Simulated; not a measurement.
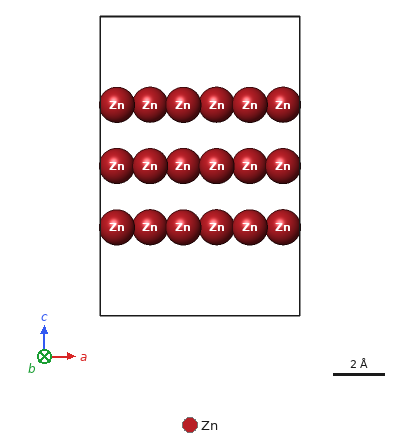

Figure 1. The input geometry (spheres-only view of the 3 × 1 repeat of the cell, with the vacuum cut short, along the b axis).

# Geometry relaxation, with input and output: Zn

- system: Zn (slab, 6 atoms in the cell)
- method: DFT, PBE, all-electron LAPW, scalar-relativistic, no spin polarisation

It belongs to a series of runs on one base structure; here: atoms relaxed, LAPW.

**Input file**
```yaml
crystal:
  lattice:
    - [2.6358129023, 0.0, 0.0]
    - [0.0, 5.0929172529, 0.0]
    - [0.0, 0.0, 21.3263]
  atoms:
    - { symbol: Zn, position: [0.75, 0.75, 0.3861879559] }
    - { symbol: Zn, position: [0.25, 0.25, 0.3858825422] }
    - { symbol: Zn, position: [0.25, 0.75, 0.500152225] }
    - { symbol: Zn, position: [0.75, 0.25, 0.499847772] }
    - { symbol: Zn, position: [0.75, 0.75, 0.6141174587] }
    - { symbol: Zn, position: [0.25, 0.25, 0.6138120462] }
kpoints:
  mp_grid: { grid: [14, 7, 1] }
scf:
  occupations: { method: fermi_dirac, width: 0.1 }
hamiltonian:
  xc: pbe
  pseudopotentials: { kind: all_electron, lapw: { basis_error: 0.001 } }
output:
  forces: true
  stress: true
  eigenvalues: true
relax:
  f_tol: 0.01
  max_steps: 12
efield:
  axis: 3
  amplitude: 0
  dipole_correction: true
```

Run on 2 threads of Arm Neoverse V2, 24 GiB of memory available, shared host.

Launched with:
```bash
dft run input.yaml --threads 2 --pin off --max-ram 4096MiB --backend cpu --events-out ev --progress --plain --runs-dir out
```

**What the program printed**
```
The last accepted step is kept in [file] (removed where the run ends without a failure and the disk answers)
LAPW: plane waves up to 8.768 Å⁻¹, error target 1.0e-3 eV per atom; small_component_spin mean_spin; Zn in spheres of 1.278 Å, 20 of its electrons in bands, Dirac shells [] (how accurate: hamiltonian.pseudopotentials.lapw.basis_error, Limitations)
Engine: dft, aarch64-unknown-linux-gnu
Pseudopotentials: kind: all_electron
Pseudopotential: Zn, LAPW, valence charge 20, lapw/all_electron/scalar/gaussian/Zn, Koelling and Harmon's equation, gaussian nucleus
Functional definition: PBE
  parameter kappa = 0.804
  parameter beta = 0.06672455060314922
  exchange = pbe_x(kappa = kappa, mu = beta*pi^2/3)
  correlation = pbe_c(beta = beta)
Crystal: 6 atoms, lattice volume = 286.284 Å³
Basis set: ecut = 292.8834889578157 eV, 3239 PW (Γ), exchange–correlation at level 2
Bands: 72, of which v1, the nominal top of the filled ones, is band 60 counted from 1 (59 counted from 0)
Symmetry: 4 space group operations
k-points: 32 of 98
Non-local potential: Zn, projectors of the file, none
Initial density: superposition of atomic densities (neutral atoms: chi_scale 0, normalization atom)
Initial wavefunctions: plane waves of lowest kinetic energy (no species holds an atomic orbital)
Functional: x = pbe(κ = 0.804, μ = 0.2195149727645171), c = pbe(β = 0.06672455060314922)
iter 1 solved again at ethr=3.45e-4 eV; its pass at ethr=1.00e-1 eV (dr2=4.14e-1 eV) is discarded
SCF iter   1: F=—  HF=-293237.640633 eV  |F-HF|=—  |Δ(HF+E_count)|=         —  Δρ=1.21e-2  dr2=4.18e-1  ethr=3.45e-4  p=-0.000 e·Å  D=-5.71e-15 V/Å  ΔV_dip=0.00 eV  dr2_dipole=5.37e-16  V_vac-E_F(+/−)=4.38/4.38 eV  ⟨swp⟩=3.1  Hψ=14882  notcnv=0
efield: sawtooth ramp at fractional position 0.9500 (placed from the atoms, in the widest stretch of the axis that holds none; the zero of the levels goes with the place), width 0.1000; the density the first Hamiltonian is built on has a dipole p = 0.000 e·Å; the dipole correction subtracts the counter field D = 6.65e-14 V/Å, which shifts the + side's vacuum level by -0.00 eV against the − side's; the planar-averaged density in the ramp window peaks in size at 4.9e-7 e/Å³
preconditioner: auto → LDOS  [metal: Δε(μ)=0.084 eV  Ē_g=10.325 eV  σ=0.100 eV  W_gap=0.21  n_scr=42 (ndim 8)  ℏωp=18.6 eV  f_vac=0.617  D(μ)=1.96/eV (n_scr^D=6)  β→1.0]
iter 2 solved again at ethr=1.30e-5 eV; its pass at ethr=3.45e-4 eV (dr2=1.55e-2 eV) is discarded
SCF iter   2: F=—  HF=-293238.831144 eV  |F-HF|=—  |Δ(HF+E_count)|=    1.19e0  Δρ=2.42e-3  dr2=1.56e-2  ethr=1.30e-5  p=0.000 e·Å  D=1.47e-9 V/Å  ΔV_dip=-0.00 eV  dr2_dipole=1.05e-17  V_vac-E_F(+/−)=4.50/4.50 eV  ⟨swp⟩=2.0  Hψ=12696  notcnv=0  recentre
SCF iter   3: F=—  HF=-293237.248063 eV  |F-HF|=—  |Δ(HF+E_count)|=    1.58e0  Δρ=5.29e-3  dr2=6.98e-2  ethr=1.30e-5  p=0.000 e·Å  D=7.72e-10 V/Å  ΔV_dip=-0.00 eV  dr2_dipole=8.15e-17  V_vac-E_F(+/−)=4.39/4.39 eV  ⟨swp⟩=3.4  Hψ=8022  notcnv=0
SCF iter   4: F=—  HF=-293237.175878 eV  |F-HF|=—  |Δ(HF+E_count)|=   7.22e-2  Δρ=8.04e-4  dr2=1.49e-3  ethr=1.30e-5  p=0.000 e·Å  D=1.58e-9 V/Å  ΔV_dip=-0.00 eV  dr2_dipole=6.97e-20  V_vac-E_F(+/−)=4.37/4.37 eV  ⟨swp⟩=3.0  Hψ=7502  notcnv=0
SCF iter   5: F=—  HF=-293237.177906 eV  |F-HF|=—  |Δ(HF+E_count)|=   2.03e-3  Δρ=1.32e-4  dr2=6.72e-5  ethr=1.24e-6  p=0.000 e·Å  D=1.70e-9 V/Å  ΔV_dip=-0.00 eV  dr2_dipole=4.81e-20  V_vac-E_F(+/−)=4.34/4.34 eV  ⟨swp⟩=3.0  Hψ=6657  notcnv=0
SCF iter   6: F=—  HF=-293237.177853 eV  |F-HF|=—  |Δ(HF+E_count)|=   5.26e-5  Δρ=6.83e-5  dr2=1.06e-5  ethr=5.60e-8  p=0.000 e·Å  D=1.68e-9 V/Å  ΔV_dip=-0.00 eV  dr2_dipole=2.20e-20  V_vac-E_F(+/−)=4.34/4.34 eV  ⟨swp⟩=3.0  Hψ=6950  notcnv=0
SCF iter   7: F=—  HF=-293237.177836 eV  |F-HF|=—  |Δ(HF+E_count)|=   1.77e-5  Δρ=3.38e-5  dr2=2.49e-6  ethr=8.84e-9  p=0.000 e·Å  D=1.71e-9 V/Å  ΔV_dip=-0.00 eV  dr2_dipole=2.66e-22  V_vac-E_F(+/−)=4.34/4.34 eV  ⟨swp⟩=3.0  Hψ=6787  notcnv=0
iter 8 did not close the SCF: its close was put off until two iterations running show no level that it waits for move by more than its bar (scf_convergence_deferred on its scf_iter line)
SCF iter   8: F=-293237.177840 eV  HF=-293237.177840 eV  |F-HF|=2.66e-7  |Δ(HF+E_count)|=   4.63e-6  Δρ=7.75e-6  dr2=1.47e-7  ethr=2.07e-9  p=0.000 e·Å  D=1.73e-9 V/Å  ΔV_dip=-0.00 eV  dr2_dipole=1.22e-20  V_vac-E_F(+/−)=4.34/4.34 eV  ⟨swp⟩=3.0  Hψ=6693  notcnv=0
SCF iter   9: F=-293237.177841 eV  HF=-293237.177841 eV  |F-HF|=3.03e-9  |Δ(HF+E_count)|=   3.24e-7  Δρ=8.13e-7  dr2=1.91e-9  ethr=1.23e-10  p=0.000 e·Å  D=1.73e-9 V/Å  ΔV_dip=-0.00 eV  dr2_dipole=3.45e-20  V_vac-E_F(+/−)=4.34/4.34 eV  ⟨swp⟩=3.0  Hψ=6710  notcnv=0
SCF 1 converged in 9 iterations: F = -293237.177841 eV  dr2 = 1.91e-9
relax step   1: F+E_penalty+E_count = -293237.17784051 eV  Δ(F+E_penalty+E_count) = +0.000e0 eV  max|allowed force component| = 4.532e-3 eV/Å  Δτ_max = 0.0000 Å  (9 SCF iters, dr2 threshold 2.50e-6 eV, accepted)
Initial density: handed on by an earlier stage of this run
Initial wavefunctions: those handed on with the density
iter 1 solved again at ethr=1.61e-12 eV; its pass at ethr=1.00e-1 eV (dr2=1.94e-9 eV) is discarded
SCF iter   1: F=—  HF=-293237.177840 eV  |F-HF|=—  |Δ(HF+E_count)|=         —  Δρ=8.01e-7  dr2=1.94e-9  ethr=4.15e-12 (applied; sched 1.61e-12)  p=0.000 e·Å  D=1.73e-9 V/Å  ΔV_dip=-0.00 eV  dr2_dipole=3.53e-20  V_vac-E_F(+/−)=4.34/4.34 eV  ⟨swp⟩=2.0  Hψ=9244  notcnv=0
efield: sawtooth ramp at fractional position 0.9500 (handed on by an earlier solve), width 0.1000; the density the first Hamiltonian is built on has a dipole p = 0.000 e·Å; the dipole correction subtracts the counter field D = 1.73e-9 V/Å, which shifts the + side's vacuum level by -0.00 eV against the − side's; the planar-averaged density in the ramp window peaks in size at 2.1e-7 e/Å³
preconditioner: auto → LDOS  [metal: Δε(μ)=0.100 eV  Ē_g=10.885 eV  σ=0.100 eV  W_gap=0.25  n_scr=42 (ndim 8)  ℏωp=18.6 eV  f_vac=0.617  D(μ)=2.08/eV (n_scr^D=6)  β→1.0]
SCF iter   2: F=-293237.177841 eV  HF=-293237.177841 eV  |F-HF|=1.11e-8  |Δ(HF+E_count)|=   4.15e-8  Δρ=2.54e-7  dr2=3.18e-10  ethr=5.93e-12 (applied; sched 1.61e-12)  p=0.000 e·Å  D=1.70e-9 V/Å  ΔV_dip=-0.00 eV  dr2_dipole=1.70e-19  V_vac-E_F(+/−)=4.34/4.34 eV  ⟨swp⟩=3.0  Hψ=6689  notcnv=0
SCF 2 converged in 2 iterations: F = -293237.177841 eV  dr2 = 3.18e-10
relax step   2: F+E_penalty+E_count = -293237.17784050 eV  Δ(F+E_penalty+E_count) = +5.006e-9 eV  max|allowed force component| = 4.540e-3 eV/Å  Δτ_max = 0.0000 Å  (2 SCF iters, accepted)
```

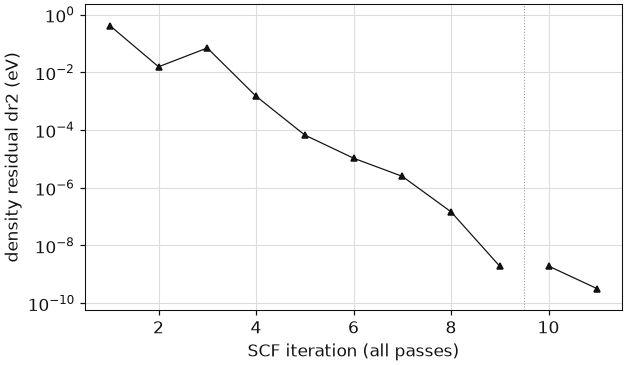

Figure 2. Convergence of the self-consistent field: density residual dr2 against the SCF iteration. The dotted lines part the SCF passes of the relaxation: geometry steps, rejected trials and re-solves on a re-selected basis. The passes take 9 and 2 iterations.

```
SCF converged after 2 iterations
Free energy (F): -293237.177841 eV
Harris-Foulkes:  -293237.177841 eV  (|F-HF|=1.11e-8)
Internal energy: -293237.108797 eV  (E = F + TS)
E sigma→0 (E₀):  -293237.143319 eV
Entropy (-TS):   -0.069044 eV (-11.507 meV/atom)
Fermi energy:    1.418021 eV
Dipole field:    D = 0.000000 V/Å  (p = 0.000000 e·Å, saw-weighted, corrected)
Work function:   Φ+ = 4.3390 eV   Φ− = 4.3390 eV
Levels:          The Fermi level and band energies are counted from a zero that moves with the ramp; work functions are not
--- Per-component energies (eV) ---
  E_band       = -4695.895902
  E_kinetic    = 298624.856816
  E_xc         = -11696.632549
  E_efield     = 0.000000  (sawtooth field / dipole correction)
  E_electrostatic = -580165.333064  (all electrons and nuclei)
  E_smearing   = -0.069044  (= −TS)
  E_closure    = 0.000000  (closes the sum)
  E_atoms      = -293231.489433  (free atoms, spherical and without spin; not in F)
  Σ components = -293237.177841   (vs F -293237.177841, Δ=0.00e0)
  Basis errors (estimates in eV, not in F): energy 3.9e-4 per atom: plane waves 3.7e-4 (2.1e-4 summed), levels above the bands 3.5e-31, relativity 3.2e-9, radial functions 2.4e-5, core shells 2.1e-10; eigenvalues (radial functions only) 3.9e-7; not estimated: angular momenta, meshes, grids; target (lapw.basis_error) 1.0e-3; muffin-tin radii Zn 1.278 Å
--- Forces (eV/Å), atoms counted from 1 ---
  atom   1  Zn    -0.00000000     0.00000000    -0.00453955
  atom   2  Zn    -0.00000000     0.00000000     0.00000415
  atom   3  Zn     0.00000000     0.00000000    -0.00209523
  atom   4  Zn    -0.00000000    -0.00000000     0.00209552
  atom   5  Zn     0.00000000    -0.00000000    -0.00000430
  atom   6  Zn     0.00000000    -0.00000000     0.00453941
  max |Σ_I F_I| component: 1.75e-9 eV/Å
--- Stress (GPa, compression-positive) ---
       -2.310265       0.000000      -0.000000
        0.000000      -2.770624      -0.000000
       -0.000000      -0.000000       0.013962
  P = ⅓ Tr σ = -1.6890 GPa (-16.890 kbar)
--- Band table (eV; the first three rows and the last of 32) ---
  k-point 0: bands = ["-124.7475", "-124.7468", "-124.6311", "-124.6311", "-124.6303", "-124.6303", "-78.9126", "-78.9115", "-78.9081", "-78.8970", "-78.8845", "-78.8823", "-78.8033", "-78.8029", "-78.8022", "-78.8018", "-78.7902", "-78.7902", "-78.7791", "-78.7791", "-78.7678", "-78.7678", "-78.7656", "-78.7656", "-7.6572", "-6.5774", "-6.4758", "-6.4751", "-6.3567", "-6.2659", "-6.2061", "-6.0378", "-5.8659", "-5.8437", "-5.8186", "-5.7869", "-5.7818", "-5.6052", "-5.5940", "-5.5555", "-5.5196", "-5.5121", "-5.4746", "-5.4629", "-5.4513", "-5.3444", "-5.3367", "-5.3236", "-5.2914", "-5.2666", "-5.2070", "-5.1859", "-5.1751", "-5.1354", "-5.0859", "-5.0829", "-2.8868", "-1.1055", "-1.0351", "-0.0394", "0.1394", "0.5342", "2.4663", "2.7547", "3.5856", "4.8003", "5.3241", "5.6887", "6.9487", "7.2341", "8.3931", "9.1076"]
  k-point 1: bands = ["-124.7475", "-124.7468", "-124.6311", "-124.6311", "-124.6303", "-124.6303", "-78.9125", "-78.9116", "-78.9075", "-78.8975", "-78.8844", "-78.8824", "-78.8032", "-78.8029", "-78.8022", "-78.8019", "-78.7896", "-78.7896", "-78.7796", "-78.7796", "-78.7677", "-78.7677", "-78.7657", "-78.7657", "-7.5439", "-6.5067", "-6.4713", "-6.4441", "-6.3514", "-6.2588", "-6.1812", "-6.0274", "-5.8630", "-5.8405", "-5.8176", "-5.7830", "-5.7752", "-5.5942", "-5.5904", "-5.5863", "-5.5454", "-5.5237", "-5.4661", "-5.4557", "-5.4449", "-5.3644", "-5.3212", "-5.3170", "-5.2693", "-5.2270", "-5.2201", "-5.2182", "-5.1732", "-5.1373", "-5.1058", "-5.1026", "-2.7939", "-2.6819", "-1.2783", "0.1054", "0.7210", "1.1174", "2.1274", "3.6987", "4.3140", "4.3704", "5.4404", "5.8071", "7.0671", "7.3487", "7.9845", "8.9646"]
  k-point 2: bands = ["-124.7474", "-124.7469", "-124.6310", "-124.6310", "-124.6304", "-124.6304", "-78.9124", "-78.9117", "-78.9060", "-78.8991", "-78.8841", "-78.8827", "-78.8031", "-78.8028", "-78.8023", "-78.8020", "-78.7881", "-78.7881", "-78.7812", "-78.7812", "-78.7674", "-78.7673", "-78.7660", "-78.7660", "-7.2241", "-6.4705", "-6.3789", "-6.3467", "-6.3396", "-6.2379", "-6.1127", "-5.9872", "-5.8560", "-5.8430", "-5.8063", "-5.7629", "-5.7325", "-5.7155", "-5.5802", "-5.5343", "-5.5331", "-5.5161", "-5.5116", "-5.4100", "-5.4034", "-5.3940", "-5.3599", "-5.3167", "-5.3144", "-5.2806", "-5.2769", "-5.1707", "-5.1584", "-5.1573", "-5.1428", "-4.9676", "-4.0233", "-2.6339", "-2.5088", "-0.2535", "0.5259", "2.8802", "2.9253", "4.0365", "4.5423", "5.7876", "5.8377", "6.1613", "7.2925", "7.4190", "7.6894", "8.2567"]
  k-point 31: bands = ["-124.7456", "-124.7456", "-124.6293", "-124.6293", "-124.6290", "-124.6290", "-78.9101", "-78.9101", "-78.9072", "-78.9072", "-78.8993", "-78.8993", "-78.8012", "-78.8012", "-78.8007", "-78.8007", "-78.7902", "-78.7902", "-78.7900", "-78.7900", "-78.7817", "-78.7817", "-78.7815", "-78.7815", "-6.2811", "-6.2811", "-6.2630", "-6.2630", "-6.1425", "-6.1425", "-6.1187", "-6.1187", "-6.1072", "-6.1072", "-5.8833", "-5.8833", "-5.5301", "-5.5301", "-5.4451", "-5.4451", "-5.4300", "-5.4300", "-5.4256", "-5.4256", "-5.2975", "-5.2975", "-5.2105", "-5.2105", "-5.1519", "-5.1519", "-5.0480", "-5.0480", "-5.0332", "-5.0332", "-0.5569", "-0.5569", "0.3058", "0.3058", "0.5957", "0.5957", "2.4847", "2.4847", "3.5445", "3.5445", "4.3666", "4.3666", "6.9296", "6.9296", "8.1212", "8.1212", "9.5560", "9.5560"]
--- Relaxed structure (2 steps of the walk, 2 accepted, 0 SCFs on fresh bases) ---
  F+E_penalty+E_count = -293237.17784050 eV   max|allowed force component| = 4.540e-3 eV/Å
  atoms:
    - { symbol: Zn, position: [0.7500000000000001, 0.75, 0.3861879559] }
    - { symbol: Zn, position: [0.25, 0.25000000000000006, 0.38588254220000007] }
    - { symbol: Zn, position: [0.25, 0.75, 0.5001522250000001] }
    - { symbol: Zn, position: [0.7500000000000001, 0.25000000000000006, 0.4998477720000001] }
    - { symbol: Zn, position: [0.7500000000000001, 0.75, 0.6141174587] }
    - { symbol: Zn, position: [0.25, 0.25000000000000006, 0.6138120462] }
```

**Trajectory as extended XYZ (Å, eV, eV/Å), 2 frames, from step=1 to step=2**
```
6
Lattice="2.6358 0.0000 0.0000 0.0000 5.0929 0.0000 0.0000 0.0000 21.3263" Properties=species:S:1:pos:R:3:forces:R:3 step=1 energy=-293237.17784
Zn    1.9769    3.8197    8.2360    0.0000   0.0000  -0.0045
Zn    0.6590    1.2732    8.2294    0.0000   0.0000   0.0000
Zn    0.6590    3.8197   10.6664    0.0000   0.0000  -0.0021
Zn    1.9769    1.2732   10.6599    0.0000   0.0000   0.0021
Zn    1.9769    3.8197   13.0969    0.0000   0.0000   0.0000
Zn    0.6590    1.2732   13.0903    0.0000   0.0000   0.0045
6
Lattice="2.6358 0.0000 0.0000 0.0000 5.0929 0.0000 0.0000 0.0000 21.3263" Properties=species:S:1:pos:R:3:forces:R:3 step=2 energy=-293237.17784
Zn    1.9769    3.8197    8.2360    0.0000   0.0000  -0.0045
Zn    0.6590    1.2732    8.2294    0.0000   0.0000   0.0000
Zn    0.6590    3.8197   10.6664    0.0000   0.0000  -0.0021
Zn    1.9769    1.2732   10.6599    0.0000   0.0000   0.0021
Zn    1.9769    3.8197   13.0969    0.0000   0.0000   0.0000
Zn    0.6590    1.2732   13.0903    0.0000   0.0000   0.0045
```

**Summary**

| quantity | value |
| --- | --- |
| outcome | converged |
| electrons in bands | 120 |
| free energy | −293237.1778 eV |
| Fermi energy | 1.418 eV |
| final volume | 286.28 Å³ |
| largest force (length of the vector) at the end | 0.005 eV/Å |
| wall time | 4.2 min (CPU time 8.4 min) |
| peak memory | 1.1 GiB |
